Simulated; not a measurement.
**Two runs on GaN**

System: GaN (I4/mmm, 2 atoms in the cell).
Method of the first run: DFT, r2SCAN, plane waves, PAW, no spin polarisation.

The structure was built on a prototype by a generator. The geometry comes from this level: r2SCAN (a point of a series of strains). Text and figures count atoms from 1; the logs count them from 0 in places.

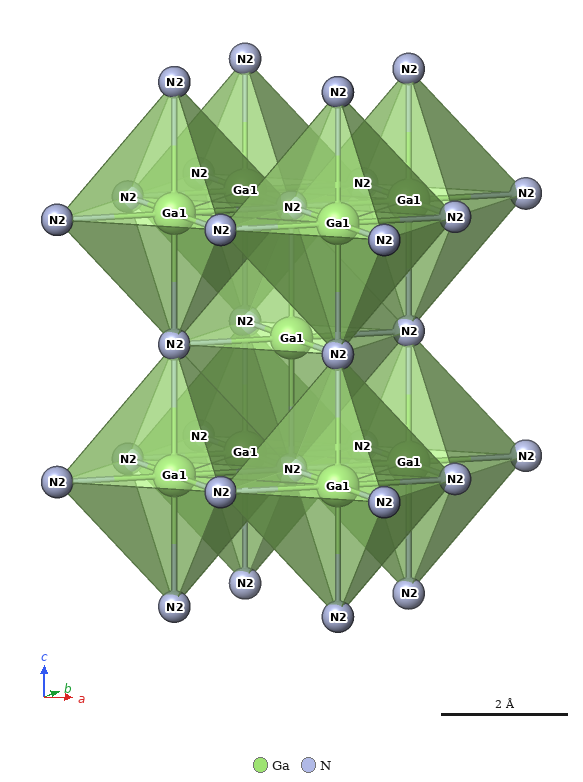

Figure 1. The structure as given in the input (polyhedral view of the cell 2 times as large as that of the calculation, set on its symmetry axes, seen slightly off an axis; polyhedra are completed across the faces of the cell; atoms are numbered from 1 in the order of the input).

**The input, the first run**
```yaml
crystal:
  lattice:
    - [0.0, 2.005830543, 2.108515235]
    - [2.005830543, 0.0, 2.108515235]
    - [2.005830543, 2.005830543, 0.0]
  atoms:
    - { symbol: Ga, position: [0.0, 0.0, 0.0] }
    - { symbol: "N", position: [0.5, 0.5, 0.5] }
kpoints:
  mp_grid: { grid: [10, 10, 10] }
  band_path:
    path:
      - [0.0, 0.0, 0.0]
      - [0.5, 0.0, 0.5]
      - [0.625, 0.25, 0.625]
      - [0.375, 0.375, 0.75]
      - [0.5, 0.5, 0.5]
      - [0.5, 0.25, 0.75]
      - [0.1875, 0.1875, 0.375]
    npoints: 1
hamiltonian:
  xc: r2scan
scf:
  occupations: { method: fixed }
  n_extra_bands: 4
output:
  forces: true
  stress: true
  eigenvalues: true
```

Hardware: 4 threads of an Arm (aarch64) CPU, shared host.

**Output, shortened to warnings, some set-up lines, iterations and results (the first run)**
```
Basis set: ecut = 500 eV, 427 PW (Γ), exchange–correlation on 96×96×96 points (64 copies of the dense FFT grid, shifted against one another)
Symmetry: 16 space group operations
k-points: 102 of 1000
Initial density: superposition of atomic densities (neutral atoms: chi_scale 0, normalization atom), corrected by the library's trained network
[...]
SCF iter   1: F=—  HF=-4175.178812 eV  |F-HF|=—  |Δ(HF+E_count)|=         —  Δρ=1.60e-2  dr2=1.43e-2  dr2_τ=1.30e-1  ethr=1.77e-3  ⟨swp⟩=4.2  Hψ=6144  notcnv=0  defer=117
SCF iter   2: F=—  HF=-4175.252446 eV  |F-HF|=—  |Δ(HF+E_count)|=   7.36e-2  Δρ=7.38e-3  dr2=5.59e-3  dr2_τ=1.73e-4  ethr=7.96e-5  ⟨swp⟩=2.6  Hψ=3343  notcnv=0  defer=199
SCF iter   3: F=—  HF=-4175.252406 eV  |F-HF|=—  |Δ(HF+E_count)|=   4.05e-5  Δρ=4.38e-3  dr2=1.08e-3  dr2_τ=1.39e-4  ethr=3.10e-5  ⟨swp⟩=3.0  Hψ=2378  notcnv=0  defer=204
SCF iter   4: F=—  HF=-4175.252411 eV  |F-HF|=—  |Δ(HF+E_count)|=   5.17e-6  Δρ=7.28e-4  dr2=3.91e-5  dr2_τ=1.87e-5  ethr=6.01e-6  ⟨swp⟩=2.6  Hψ=2155  notcnv=0  defer=204
SCF iter   5: F=—  HF=-4175.252417 eV  |F-HF|=—  |Δ(HF+E_count)|=   5.59e-6  Δρ=1.64e-4  dr2=4.11e-6  dr2_τ=2.72e-7  ethr=2.17e-7  ⟨swp⟩=2.0  Hψ=2248  notcnv=0  defer=2
SCF iter   6: F=—  HF=-4175.252416 eV  |F-HF|=—  |Δ(HF+E_count)|=   5.64e-7  Δρ=1.18e-4  dr2=2.19e-6  dr2_τ=1.54e-7  ethr=2.28e-8  ⟨swp⟩=2.0  Hψ=2172  notcnv=0  defer=1
SCF iter   7: F=—  HF=-4175.252416 eV  |F-HF|=—  |Δ(HF+E_count)|=   3.49e-7  Δρ=6.41e-5  dr2=6.58e-7  dr2_τ=7.62e-9  ethr=1.22e-8  ⟨swp⟩=1.0  Hψ=1326  notcnv=0  defer=1
SCF iter   8: F=-4175.252415 eV  HF=-4175.252416 eV  |F-HF|=3.33e-8  |Δ(HF+E_count)|=   1.35e-7  Δρ=1.79e-5  dr2=5.28e-8  dr2_τ=6.45e-10  ethr=5.56e-10  ⟨swp⟩=4.9  Hψ=6507  …
SCF 1 converged in 8 iterations: F = -4175.252415 eV  dr2 = 5.28e-8
NSCF: frozen V_eff on 7 k-points
SCF converged after 8 iterations
Free energy (F): -4175.252415 eV
Harris-Foulkes:  -4175.252416 eV  (|F-HF|=3.33e-8)
Internal energy: -4175.252415 eV  (E = F + TS)
E sigma→0 (E₀):  -4175.252415 eV
Fermi energy:    15.035725 eV
--- Per-component energies (eV) ---
  E_band       = 69.260492
  E_kinetic    = 253.768359
  E_local      = -1582.354029  (includes V_loc(G=0)·N_el)
  E_nonlocal   = 480.536795
  E_hartree    = 757.502280
  E_xc         = -123.424206
  E_vxc        = -145.675252  (∫ρ·V_xc dr)
  E_paw        = -2141.680160  (= ΣΔE_a)
  E_vpaw       = -459.675616  (= ΣTr[D̂ρ^β])
  E_aug_tail   = -0.000021  (compensation charges beyond the density's cutoff)
  E_vtau       = 7.657997  (kinetic-family band-sum trace: ∫τ·v_τ [+ j·A + Jᵃ·Aᵃ] dr)
  E_ewald      = -1818.918800
  E_core_change = -0.682634  (= ΣΔE_core)
  E_smearing   = -0.000000  (= −TS)
  E_closure    = -0.000000  (closes the sum)
  Σ components = -4175.252415   (vs F -4175.252415, Δ=0.00e0)
--- Forces (eV/Å), atoms counted from 1 ---
  atom   1  Ga    -0.00000000     0.00000000    -0.00000000
  atom   2  N      0.00000000     0.00000000    -0.00000000
  max |Σ_I F_I| component: 5.92e-30 eV/Å
--- Stress (GPa, compression-positive) ---
       37.524172       0.000000       0.000000
        0.000000      37.524172       0.000000
        0.000000       0.000000      20.317843
  P = ⅓ Tr σ = 31.7887 GPa (317.887 kbar)
```

The input of the second run differs as follows (lines with − go, lines with + come):
```diff
-  xc: r2scan
+  xc: pbe
-  occupations: { method: fixed }
+  occupations: { method: fermi_dirac, width: 0.02 }
```

What does this change do to the results?

The total energies belong to different methods, so their difference says nothing on which is more stable or more accurate. The gap on the mesh goes from 1.60 to 1.04 eV. The pressure goes from 31.79 to 40.29 GPa. The functional changes from r2SCAN to PBE. The SCF takes 6 iterations against 8. The default cutoff goes from 500 to 420 eV with the change. The plane waves at Γ go from 427 to 331.

**Output, shortened to warnings, some set-up lines, iterations and results (the second run)**
```
Basis set: ecut = 420 eV, 331 PW (Γ), exchange–correlation on 40×40×40 points (8 copies of the dense FFT grid, shifted against one another)
Symmetry: 16 space group operations
k-points: 102 of 1000
Initial density: superposition of atomic densities (neutral atoms: chi_scale 0, normalization atom), corrected by the library's trained network
[...]
SCF iter   1: F=—  HF=-4166.666023 eV  |F-HF|=—  |Δ(HF+E_count)|=         —  Δρ=2.70e-3  dr2=7.91e-4  ethr=1.77e-3  ⟨swp⟩=4.5  Hψ=6899  notcnv=0
SCF iter   2: F=—  HF=-4166.665903 eV  |F-HF|=—  |Δ(HF+E_count)|=   1.20e-4  Δρ=1.33e-3  dr2=1.51e-4  ethr=4.39e-6  ⟨swp⟩=2.0  Hψ=2772  notcnv=0
SCF iter   3: F=—  HF=-4166.665940 eV  |F-HF|=—  |Δ(HF+E_count)|=   3.70e-5  Δρ=2.46e-4  dr2=6.11e-6  ethr=8.38e-7  ⟨swp⟩=2.4  Hψ=2124  notcnv=0
SCF iter   4: F=—  HF=-4166.665930 eV  |F-HF|=—  |Δ(HF+E_count)|=   1.08e-5  Δρ=8.72e-5  dr2=3.60e-7  ethr=3.40e-8  ⟨swp⟩=2.0  Hψ=2219  notcnv=0
SCF iter   5: F=-4166.665930 eV  HF=-4166.665930 eV  |F-HF|=2.90e-9  |Δ(HF+E_count)|=   1.97e-7  Δρ=8.78e-6  dr2=5.59e-9  ethr=2.00e-9  ⟨swp⟩=2.2  Hψ=2255  notcnv=0
SCF iter   6: F=-4166.665930 eV  HF=-4166.665930 eV  |F-HF|=7.73e-11  |Δ(HF+E_count)|=   3.63e-9  Δρ=2.07e-6  dr2=3.32e-10  ethr=3.11e-11  ⟨swp⟩=1.1  Hψ=4063  notcnv=0
SCF 1 converged in 6 iterations: F = -4166.665930 eV  dr2 = 3.32e-10
NSCF: frozen V_eff on 7 k-points
SCF converged after 6 iterations
Free energy (F): -4166.665930 eV
Harris-Foulkes:  -4166.665930 eV  (|F-HF|=7.73e-11)
Internal energy: -4166.665930 eV  (E = F + TS)
E sigma→0 (E₀):  -4166.665930 eV
Fermi energy:    15.812599 eV
--- Per-component energies (eV) ---
  E_band       = 80.082120
  E_kinetic    = 253.778562
  E_local      = -1578.447269  (includes V_loc(G=0)·N_el)
  E_nonlocal   = 478.105161
  E_hartree    = 753.517421
  E_xc         = -130.448681
  E_vxc        = -136.604487  (∫ρ·V_xc dr)
  E_paw        = -2124.252195  (= ΣΔE_a)
  E_vpaw       = -443.784367  (= ΣTr[D̂ρ^β])
  E_aug_tail   = -0.000129  (compensation charges beyond the density's cutoff)
  E_ewald      = -1818.918800
  E_smearing   = -0.000000  (= −TS)
  E_closure    = -0.000000  (closes the sum)
  Σ components = -4166.665930   (vs F -4166.665930, Δ=0.00e0)
--- Forces (eV/Å), atoms counted from 1 ---
  atom   1  Ga    -0.00000000     0.00000000    -0.00000000
  atom   2  N      0.00000000     0.00000000    -0.00000000
  max |Σ_I F_I| component: 5.92e-30 eV/Å
--- Stress (GPa, compression-positive) ---
       46.269351       0.000000       0.000000
        0.000000      46.269351       0.000000
        0.000000       0.000000      28.316767
  P = ⅓ Tr σ = 40.2852 GPa (402.852 kbar)
```

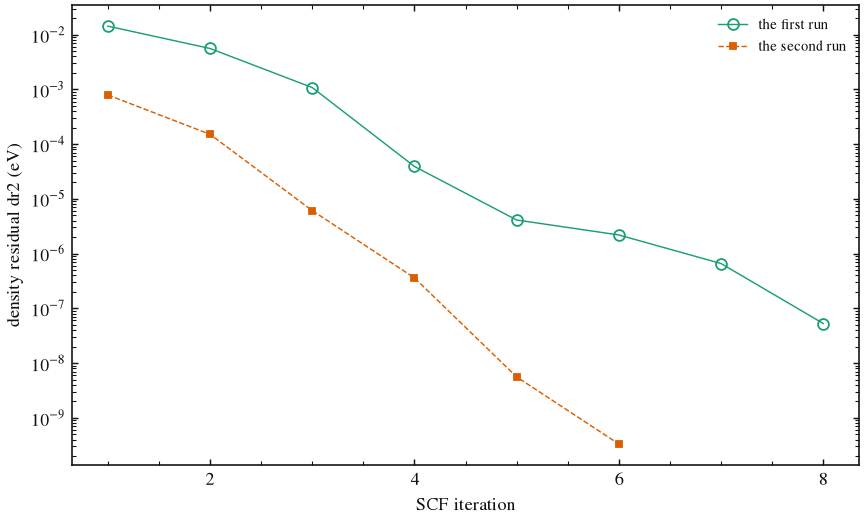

Figure 2. Convergence of the two runs: density residual dr2 against the SCF iteration. The first run takes 8 iterations in all, and the second run takes 6.

**The two runs side by side**

| quantity | the first run | the second run |
| --- | --- | --- |
| outcome | converged | converged |
| free energy per atom (eV) | −2087.6262 | −2083.3330 |
| gap on the mesh (eV) | 1.60 | 1.04 |
| pressure (GPa) | 31.79 | 40.29 |
| largest force (eV/Å) | 0.000 | 0.000 |
| SCF iterations | 8 | 6 |
| irreducible k-points | 102 | 102 |
| plane waves at Γ | 427 | 331 |
| wall time (shared host) | 1.7 s | 0.75 s |

For the first run: The cell is under a pressure of 32 GPa at this level, so it is not at its volume of zero pressure. For the second run: The cell is under a pressure of 40 GPa at this level, so it is not at its volume of zero pressure.
